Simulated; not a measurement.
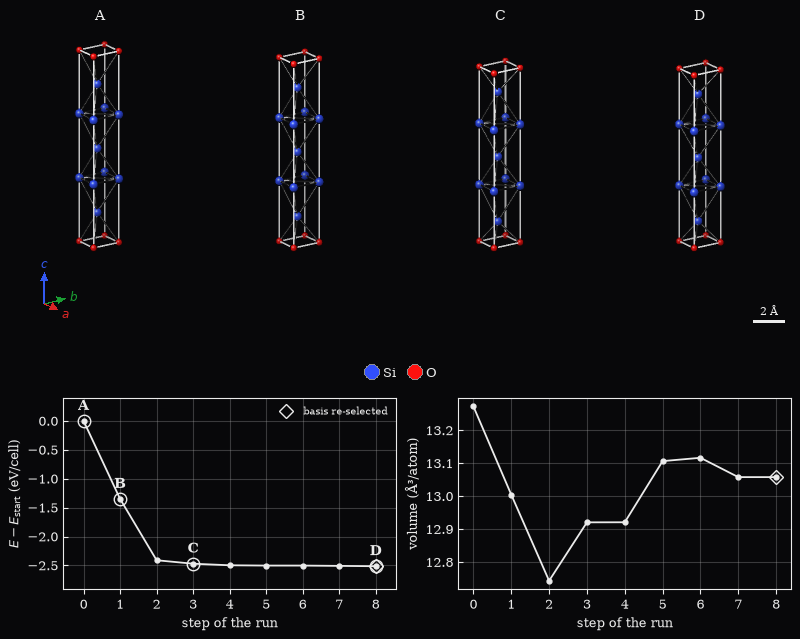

Frames of a relaxation of a crystal of Si$_{5}$O (a generated structure, set up in P-6m2) (coarse preliminary run), marked on the history of the run. Style: ball-and-stick. Shown: the cell of the calculation, slightly off an axis.

All numbers below come from DFT PBE, scalar-relativistic, plane waves, PAW. Settings: plane-wave cutoff 420 eV; k-point mesh 6 × 6 × 2; occupations gaussian; smearing width 0.1 eV; collinear spin; cell and atoms relaxed; force threshold 0.04 eV/Å; at most 70 steps.

### What happens along the run?

The energy falls by 2.513 eV per cell of the calculation in 7 accepted moves (8 points after the start). Largest force component: 2.1 eV/Å at the start, 0.011 eV/Å at the end. Pressure: −1.12 GPa at the start and 0.06 GPa at the end. The SCF was repeated once at an unchanged geometry on a basis and grid sized afresh for the cell, which shifted the energy by 6.0 meV per cell of the calculation at most. The largest moves relative to the cell, 0.37 Å, are those of Si atoms. O stays in place. Cell: a = b 2.665 → 2.781 Å (+4.4 %), c 12.952 → 11.697 Å (−9.7 %). Volume −1.6 %. Near-neighbour distances that change, for instance: Si–Si 4.265 → 3.103 Å, O–Si 2.630 → 2.233 Å, Si–Si 2.665 → 2.781 Å, Si–Si 2.662 → 2.748 Å. The space group stays P-6m2 (No. 187). The program noted that the starting moments weren't kept. Energy changes below include the shifts from bases selected anew. From step 0 to 1: Si atoms move most (0.19 Å), volume −2.0 %, energy −1.350 eV per cell of the calculation. From step 1 to 3: Si atoms move most (0.24 Å), volume −0.6 %, energy −1.120 eV per cell of the calculation. From step 3 to 8: Si atoms move most (0.04 Å), volume +1.1 %, energy −43.6 meV per cell of the calculation.

Limits of the set-up: the k-point mesh may be coarse for a cell with partly filled bands.

Cost: the PBE cell relaxation behind this (6 atoms in its input) took 1.9 min of wall time on one thread of Intel Xeon at 2.5 GHz (Skylake/Cascade Lake), with a peak memory of 0.35 GiB. Command: `dft run input.yaml --threads 1 --pin off --max-ram 2560MiB --backend cpu --events-out ev --progress --plain --runs-dir out`. The host was shared, so the time is rough. The program was a development build.
